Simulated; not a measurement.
# Run report: ZrO2, band-structure calculation (part 2 of 2)

The same run, continued: ZrO2 (6 atoms in the cell); DFT, r2SCAN with spin-orbit coupling, plane waves, PAW; cutoff 500 eV, 6×6×8 k-mesh, fixed occupations. The structure was built on a prototype by a generator. The geometry comes from this level: r2SCAN (a point of a series of strains). It belongs to a series of runs on one base structure; here: hydrostatic strain -3.0%.

Geometry of the input (Å; fractional positions):
```
4.7217  0.0000  0.0000
0.0000  4.7217  0.0000
0.0000  0.0000  3.1595
Zr 0.0000  0.0000  0.0000
Zr 0.5000  0.5000  0.5000
O  0.3042  0.3042  0.0000
O  0.1958  0.8042  0.5000
O  0.8042  0.1958  0.5000
O  0.6958  0.6958  0.0000
```

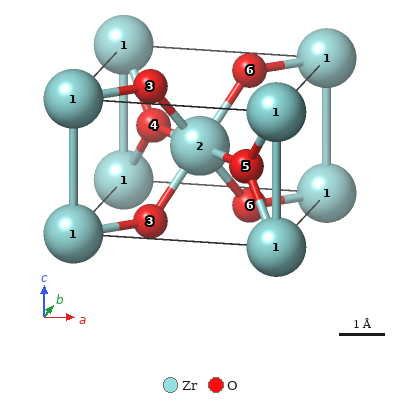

Fig. 1: The input geometry (ball-and-stick view of the cell of the calculation, seen slightly off an axis; atoms are numbered from 1 in the order of the input). An atom can appear more than once, as a periodic image.

Log, continued:
```
--- Per-component energies (eV) ---
  E_band       = -229.205368
  E_kinetic    = 1392.560625
  E_local      = -2639.467244  (includes V_loc(G=0)·N_el)
  E_nonlocal   = 339.353139
  E_hartree    = 895.221828
  E_xc         = -613.686123
  E_vxc        = -856.975970  (∫ρ·V_xc dr)
  E_paw        = -6570.492261  (= ΣΔE_a)
  E_vpaw       = -307.510339  (= ΣTr[D̂ρ^β])
  E_aug_tail   = 0.003940  (compensation charges beyond the density's cutoff)
  E_vtau       = 52.387489  (kinetic-family band-sum trace: ∫τ·v_τ [+ j·A + Jᵃ·Aᵃ] dr)
  E_ewald      = -3468.489960
  E_core_change = -0.458115  (= ΣΔE_core)
  E_smearing   = -0.000000  (= −TS)
  E_closure    = -0.000000  (closes the sum)
  Σ components = -10665.454172   (vs F -10665.454172, Δ=0.00e0)
--- Forces (eV/Å), atoms counted from 1 ---
  atom   1  Zr     0.00000000     0.00000000     0.00000000
  atom   2  Zr     0.00000000     0.00000000    -0.00000000
  atom   3  O     -0.00041991    -0.00041991    -0.00000000
  atom   4  O      0.00041991    -0.00041991    -0.00000000
  atom   5  O     -0.00041991     0.00041991     0.00000000
  atom   6  O      0.00041991     0.00041991     0.00000000
  max |Σ_I F_I| component: 5.64e-18 eV/Å
--- Stress (GPa, compression-positive) ---
       22.168412       0.000000       0.000000
        0.000000      22.168412       0.000000
        0.000000       0.000000      27.946616
  P = ⅓ Tr σ = 24.0945 GPa (240.945 kbar)
--- Band table (eV; the first three rows and the last of 50) ---
  k-point 0: bands = ["-38.6151", "-38.6151", "-38.5563", "-38.5563", "-17.5564", "-17.5564", "-17.0648", "-17.0648", "-16.2145", "-16.2145", "-15.5082", "-15.5082", "-15.4130", "-15.4130", "-15.2088", "-15.2088", "-8.4504", "-8.4504", "-8.0640", "-8.0640", "-6.2667", "-6.2667", "-6.0556", "-6.0556", "4.5184", "4.5184", "4.8050", "4.8050", "5.2033", "5.2033", "6.0953", "6.0953", "6.1024", "6.1024", "8.2180", "8.2180", "8.2621", "8.2621", "8.4725", "8.4725", "9.1702", "9.1702", "9.3852", "9.3852", "9.4243", "9.4243", "9.9513", "9.9513", "14.3854", "14.3854", "14.6139", "14.6139", "15.3522", "15.3522", "15.6782", "15.6782", "15.7195", "15.7195"]
  k-point 1: bands = ["-38.6013", "-38.6013", "-38.5468", "-38.5468", "-17.5452", "-17.5452", "-17.1096", "-17.1096", "-16.1560", "-16.1560", "-15.6601", "-15.6601", "-15.4114", "-15.4114", "-15.3728", "-15.3728", "-8.1911", "-8.1911", "-7.8430", "-7.8430", "-6.4441", "-6.4441", "-6.2513", "-6.2513", "4.7409", "4.7409", "5.0854", "5.0854", "5.3697", "5.3697", "6.1353", "6.1353", "6.1486", "6.1486", "8.0722", "8.0722", "8.3670", "8.3670", "8.4133", "8.4133", "8.7025", "8.7025", "9.2217", "9.2217", "9.2760", "9.2760", "9.8164", "9.8164", "14.8108", "14.8108", "14.8162", "14.8162", "15.2508", "15.2508", "15.6846", "15.6846", "15.7223", "15.7223"]
  k-point 2: bands = ["-38.5668", "-38.5668", "-38.5249", "-38.5249", "-17.5439", "-17.5439", "-17.2581", "-17.2581", "-15.9955", "-15.9955", "-15.9595", "-15.9595", "-15.6907", "-15.6907", "-15.4056", "-15.4056", "-7.6054", "-7.6054", "-7.3607", "-7.3607", "-6.8505", "-6.8505", "-6.7148", "-6.7148", "5.2836", "5.2836", "5.7888", "5.7888", "5.8562", "5.8562", "6.2680", "6.2680", "6.3101", "6.3101", "7.2340", "7.2340", "7.8132", "7.8132", "8.4974", "8.4974", "8.5038", "8.5038", "8.9859", "8.9859", "9.0862", "9.0862", "9.3588", "9.3588", "15.1411", "15.1411", "15.2214", "15.2214", "15.6716", "15.6716", "15.8663", "15.8663", "15.8939", "15.8939"]
  k-point 49: bands = ["-38.5052", "-38.5052", "-38.5052", "-38.5052", "-17.5968", "-17.5968", "-17.5968", "-17.5968", "-16.1141", "-16.1141", "-16.1141", "-16.1141", "-15.5647", "-15.5647", "-15.5647", "-15.5647", "-7.4507", "-7.4507", "-7.4507", "-7.4507", "-6.6961", "-6.6961", "-6.6961", "-6.6961", "5.8037", "5.8037", "5.8037", "5.8037", "6.4037", "6.4037", "6.4037", "6.4037", "6.7420", "6.7420", "6.7420", "6.7420", "8.0037", "8.0037", "8.0037", "8.0037", "8.6931", "8.6931", "8.6931", "8.6931", "9.5004", "9.5004", "9.5004", "9.5004", "15.3310", "15.3310", "15.3310", "15.3310", "16.2096", "16.2096", "16.2096", "16.2096", "16.5942", "16.5942"]
```

File rho_z.tsv:
```
# z_ang	rho[e/angstrom^3]	m_x[e/angstrom^3]	m_y[e/angstrom^3]	m_z[e/angstrom^3]	m_norm[e/angstrom^3]
# format = dft-planar-average/11
# lattice	4.721741513	0.000000000	0.000000000
# lattice	0.000000000	4.721741513	0.000000000
# lattice	0.000000000	0.000000000	3.159478842
# sites	6
# site	40	0.000000000	0.000000000	0.000000000
# site	40	2.360870756	2.360870756	1.579739421
# site	8	1.436199616	1.436199616	0.000000000
# site	8	0.924671141	3.797070372	1.579739421
# site	8	3.797070372	0.924671141	1.579739421
# site	8	3.285541897	3.285541897	0.000000000
0.000000	1.004750e0	0.000000e0	0.000000e0	0.000000e0	0.000000e0
0.131645	9.638449e-1	0.000000e0	0.000000e0	0.000000e0	0.000000e0
0.263290	8.468012e-1	0.000000e0	0.000000e0	0.000000e0	0.000000e0
0.394935	6.803400e-1	0.000000e0	0.000000e0	0.000000e0	0.000000e0
0.526580	5.151651e-1	0.000000e0	0.000000e0	0.000000e0	0.000000e0
0.658225	4.001057e-1	0.000000e0	0.000000e0	0.000000e0	0.000000e0
0.789870	3.598986e-1	0.000000e0	0.000000e0	0.000000e0	0.000000e0
0.921515	4.001057e-1	0.000000e0	0.000000e0	0.000000e0	0.000000e0
1.053160	5.151651e-1	0.000000e0	0.000000e0	0.000000e0	0.000000e0
1.184805	6.803400e-1	0.000000e0	0.000000e0	0.000000e0	0.000000e0
1.316450	8.468012e-1	0.000000e0	0.000000e0	0.000000e0	0.000000e0
1.448094	9.638449e-1	0.000000e0	0.000000e0	0.000000e0	0.000000e0
1.579739	1.004750e0	0.000000e0	0.000000e0	0.000000e0	0.000000e0
1.711384	9.638449e-1	0.000000e0	0.000000e0	0.000000e0	0.000000e0
1.843029	8.468012e-1	0.000000e0	0.000000e0	0.000000e0	0.000000e0
1.974674	6.803400e-1	0.000000e0	0.000000e0	0.000000e0	0.000000e0
2.106319	5.151651e-1	0.000000e0	0.000000e0	0.000000e0	0.000000e0
2.237964	4.001057e-1	0.000000e0	0.000000e0	0.000000e0	0.000000e0
2.369609	3.598986e-1	0.000000e0	0.000000e0	0.000000e0	0.000000e0
2.501254	4.001057e-1	0.000000e0	0.000000e0	0.000000e0	0.000000e0
2.632899	5.151651e-1	0.000000e0	0.000000e0	0.000000e0	0.000000e0
2.764544	6.803400e-1	0.000000e0	0.000000e0	0.000000e0	0.000000e0
2.896189	8.468012e-1	0.000000e0	0.000000e0	0.000000e0	0.000000e0
3.027834	9.638449e-1	0.000000e0	0.000000e0	0.000000e0	0.000000e0
```

File v_z.tsv:
```
# z_ang	v_es[eV]	v_tot[eV]	b_x[eV]	b_y[eV]	b_z[eV]
# format = dft-planar-average/11
# xc	r2scan
# density_cutoff_ev	2000
# datasets	Zr=:simpson_from_first_knot:soft:shift=0	O=:simpson_from_first_knot:soft:shift=0
# lattice	4.721741513	0.000000000	0.000000000
# lattice	0.000000000	4.721741513	0.000000000
# lattice	0.000000000	0.000000000	3.159478842
# sites	6
# site	40	0.000000000	0.000000000	0.000000000
# site	40	2.360870756	2.360870756	1.579739421
# site	8	1.436199616	1.436199616	0.000000000
# site	8	0.924671141	3.797070372	1.579739421
# site	8	3.797070372	0.924671141	1.579739421
# site	8	3.285541897	3.285541897	0.000000000
0.000000	1.049158e0	-1.192183e1	0.000000e0	0.000000e0	0.000000e0
0.131645	1.521628e0	-1.138585e1	0.000000e0	0.000000e0	0.000000e0
0.263290	2.839724e0	-9.749440e0	0.000000e0	0.000000e0	0.000000e0
0.394935	4.687715e0	-7.292326e0	0.000000e0	0.000000e0	0.000000e0
0.526580	6.768933e0	-4.489227e0	0.000000e0	0.000000e0	0.000000e0
0.658225	8.542063e0	-2.145835e0	0.000000e0	0.000000e0	0.000000e0
0.789870	9.207438e0	-1.277761e0	0.000000e0	0.000000e0	0.000000e0
0.921515	8.542063e0	-2.145835e0	0.000000e0	0.000000e0	0.000000e0
1.053160	6.768933e0	-4.489227e0	0.000000e0	0.000000e0	0.000000e0
1.184805	4.687715e0	-7.292326e0	0.000000e0	0.000000e0	0.000000e0
1.316450	2.839724e0	-9.749440e0	0.000000e0	0.000000e0	0.000000e0
1.448094	1.521628e0	-1.138585e1	0.000000e0	0.000000e0	0.000000e0
1.579739	1.049158e0	-1.192183e1	0.000000e0	0.000000e0	0.000000e0
1.711384	1.521628e0	-1.138585e1	0.000000e0	0.000000e0	0.000000e0
1.843029	2.839724e0	-9.749440e0	0.000000e0	0.000000e0	0.000000e0
1.974674	4.687715e0	-7.292326e0	0.000000e0	0.000000e0	0.000000e0
2.106319	6.768933e0	-4.489227e0	0.000000e0	0.000000e0	0.000000e0
2.237964	8.542063e0	-2.145835e0	0.000000e0	0.000000e0	0.000000e0
2.369609	9.207438e0	-1.277761e0	0.000000e0	0.000000e0	0.000000e0
2.501254	8.542063e0	-2.145835e0	0.000000e0	0.000000e0	0.000000e0
2.632899	6.768933e0	-4.489227e0	0.000000e0	0.000000e0	0.000000e0
2.764544	4.687715e0	-7.292326e0	0.000000e0	0.000000e0	0.000000e0
2.896189	2.839724e0	-9.749440e0	0.000000e0	0.000000e0	0.000000e0
3.027834	1.521628e0	-1.138585e1	0.000000e0	0.000000e0	0.000000e0
```

Summary:

- outcome: converged
- space group (tolerance 0.01 Å): P4₂/mnm (136)
- electrons treated: 48
- free energy: −10665.4542 eV
- Fermi energy: 9.951 eV
- gap on the k-point mesh: 4.43 eV
- net moment of the cell: 0.00 μB
- integrated absolute moment: 0.00 μB
- pressure: 24.09 GPa
- largest force (length of the vector): 0.001 eV/Å
- hardware: 1 × NVIDIA H100 80GB HBM3, 2 threads of AMD EPYC (Zen 3), 1656 GiB of memory available, shared host
- wall time: 5.4 s (CPU time 8.1 s)
- peak memory: 1.4 GiB

Notes:

The cell is under a pressure of 24 GPa at this level, so it is not at its volume of zero pressure.
